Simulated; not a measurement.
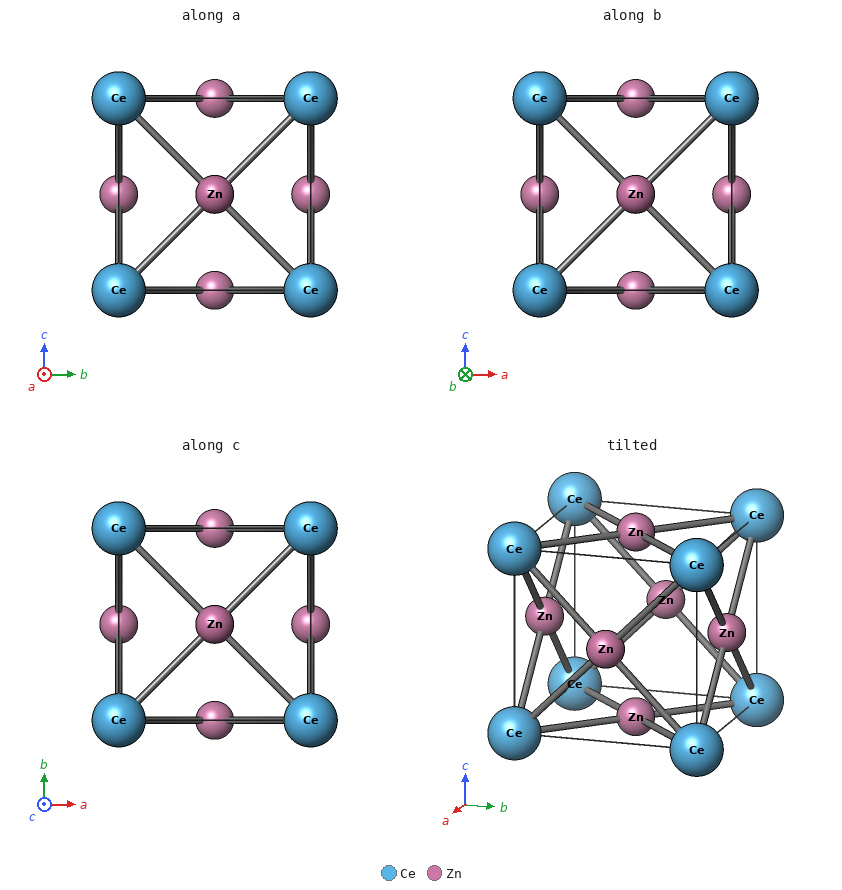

Drawn in the ball-and-stick manner and seen along the a axis, along the b axis, along the c axis and slightly off an axis. Atoms at the boundary of the conventional unit cell (the box) are drawn once for each face, edge or corner they touch.

Lattice parameters: a = 4.5111 Å, b = 4.5111 Å, c = 4.5111 Å, α = 90.000°, β = 90.000°, γ = 90.000°.

Write down what is shown as a CIF with its space group and independent sites.

```cif
data_structure
_symmetry_space_group_name_H-M 'P m -3 m'
_symmetry_Int_Tables_number 221
_cell_length_a 4.5111
_cell_length_b 4.5111
_cell_length_c 4.5111
_cell_angle_alpha 90.000
_cell_angle_beta 90.000
_cell_angle_gamma 90.000
_cell_volume 91.80
loop_
_atom_site_label
_atom_site_type_symbol
_atom_site_symmetry_multiplicity
_atom_site_Wyckoff_symbol
_atom_site_fract_x
_atom_site_fract_y
_atom_site_fract_z
_atom_site_occupancy
Ce1 Ce 1 a 0.0000 0.0000 0.0000 1
Zn1 Zn 3 c 0.0000 0.5000 0.5000 1
```

It goes back to a structure type filled with these elements by a generator (whether the compound takes this form wasn't checked). The cell was then strained or its atoms displaced on purpose. An electronic-structure calculation with the program was run on it.

Timing: the PBE single point behind this (4 atoms in its input) took 2.7 min on 2 threads of AMD EPYC 9R45 (Zen 5), with a peak memory of 2.1 GiB. The command was `dft run input.yaml --threads 2 --pin off --max-ram 2662MiB --backend cpu --events-out ev --progress --plain --runs-dir out`. The host was shared, so the time is rough. The program was a development build.
